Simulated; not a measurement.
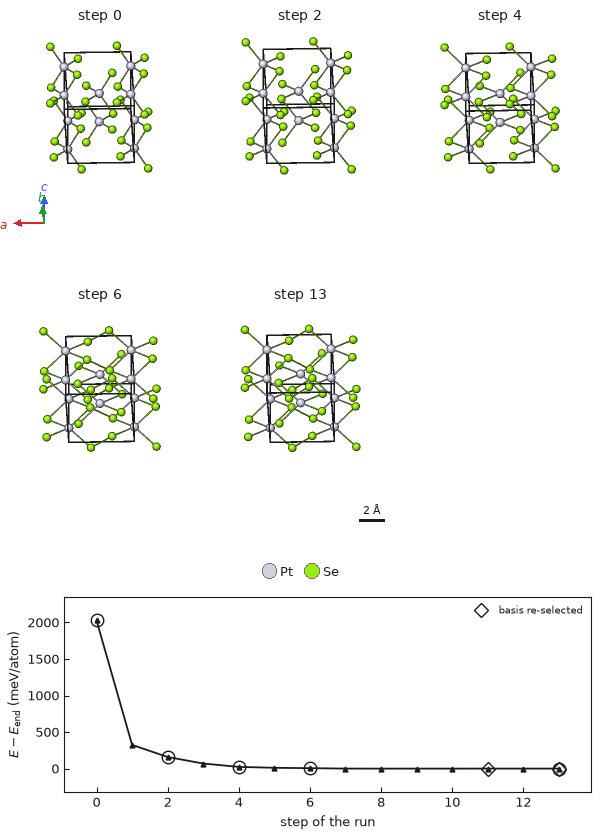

Frames of a relaxation of a crystal of PtSe2 (built on the SiS2-72 type type), marked on the history of the run. Style: ball-and-stick. Shown: the conventional cell (2 times the calculation's cell), from a free direction. Lengths and directions refer to the drawn axes.

These are results of DFT, PBEsol, plane waves, PAW, not measurements. Set-up: plane-wave cutoff 420 eV; k-point mesh 6 × 6 × 6; occupations fermi dirac; smearing width 0.03 eV; no spin polarisation; cell and atoms relaxed; force threshold 0.01 eV/Å; at most 120 steps.

Describe the path.

The largest moves relative to the cell, 0.73 Å, are those of Se atoms. Pt stays in place. The drawn cell changes as follows: a 5.529 → 5.316 Å (−3.8 %), b 9.444 → 8.624 Å (−8.7 %), c 5.336 → 5.445 Å (+2.0 %); the volume changes by −10.4 %. Among the contacts that change: Se–Se 3.954 → 2.647 Å, Se–Se 4.245 → 3.220 Å, Se–Se 3.115 → 4.122 Å, Pt–Se 2.050 → 2.470 Å. Among the angles between lasting bonds that change: Se–Pt–Se 114.2° → 86.5°, Se–Pt–Se 115.9° → 131.9°, Pt–Se–Pt 81.2° → 66.9°. The space group stays Ibam (No. 72). Over 11 accepted moves (13 points after the start) the energy falls by 2027 meV per atom. Largest force component: 11 eV/Å at the start, 0.0012 eV/Å at the end. Pressure: 68.08 GPa at the start and 0.01 GPa at the end. The SCF was repeated twice at an unchanged geometry on a basis and grid sized afresh for the cell, which shifted the energy by 0.4 meV per atom at most. Cost: 76 s on 2 threads of AMD EPYC 7R13 Processor (Zen 3) (shared host), peak memory 0.86 GiB. Energy changes below include the shifts from bases selected anew. From step 0 to 2: Se atoms move most (0.31 Å), volume +7.6 %, energy −1869 meV per atom. From step 2 to 4: Se atoms move most (0.38 Å), volume −10.6 %, energy −135 meV per atom. From step 4 to 6: Se atoms move most (0.09 Å), volume −7.2 %, energy −17.5 meV per atom. From step 6 to 13: Se atoms move most (0.03 Å), volume +0.4 %, energy −5.8 meV per atom.

```
step  E − E(0), meV/atom  largest force component, eV/Å  pressure, GPa  volume, Å³/atom                      note
   0                0.00                        11.4810          68.08           23.216                          
   1            -1703.00                         2.7757          15.22           25.158                          
   2            -1868.93                         1.2741           5.84           24.987                          
   3            -1957.93                         0.5685          -0.08           23.594                          
   4            -2004.20                         0.2839          -2.86           22.335                          
   5            -2016.54                         0.3367           0.72           20.427                          
   6            -2021.68                         0.1644           0.80           20.723                          
   7            -2027.55                         0.0182          -0.14           20.931                          
   8            -2027.81                         0.0180           0.09           20.845                          
   9            -2027.86                         0.0045           0.03           20.815                          
  10            -2027.86                         0.0035          -0.03           20.842                          
  11            -2027.48                         0.0034          -0.08           20.842  same geometry, new basis
  12            -2027.49                         0.0012           0.01           20.801                          
  13            -2027.48                         0.0012           0.01           20.801  same geometry, new basis
```
